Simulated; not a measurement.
```
O Pr
1.0
     2.63577    2.63577    5.27154
     5.27154    2.63577    2.63577
     2.63577    5.27154    2.63577
O Pr
4 2
Direct
  0.12500 0.12500 0.12500
  0.62500 0.62500 0.62500
  0.37500 0.37500 0.37500
  0.87500 0.87500 0.87500
  0.00000 0.00000 0.00000
  0.50000 0.50000 0.50000
```

Space group Fm-3m; built by placing these elements on a known structure type; computed pressure about 19 GPa in this cell; the SCF solution may not be the lowest one; Hubbard U of 3.21 eV on Pr f only; site moments Pr: +1.1 μB (×2) in one cell of 6 atoms, with smaller moments on O (up to −0.09 μB) (parallel moments (a ferromagnetic arrangement) in this solution); spin-polarised.

All numbers below come from an electronic-structure code, DFT, PAW plane waves, r2SCAN+U.

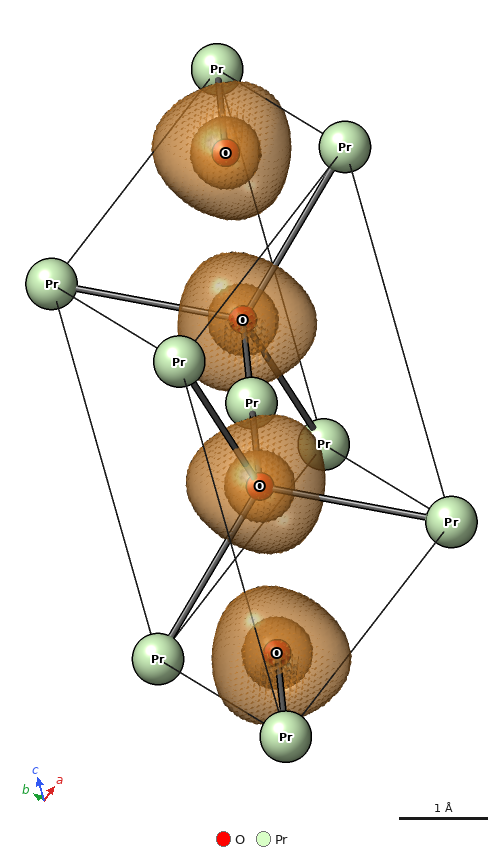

PrO₂. Isosurface of the electron localisation function at 0.75 (orange), seen slightly off an axis. Core shells are left out. Sticks mark near contacts.

> Where are the electrons localised?

The ELF exceeds this value in four regions wrapped around O (the valence shell of each), counted in one cell of 6 atoms. Any copies at cell faces, edges or corners count once.

Values along some short contacts:
Pr–O (2.28 Å): the ELF peaks at about 0.85 in the valence shell of O, 0.6 Å from its nucleus, and drops to about 0.20 between the two atoms (no shared electron pair shows on this line).

Time and hardware: the run behind this (6 atoms in its input) needed 13 min of wall time on one thread (processor not recorded). The program was a development build.
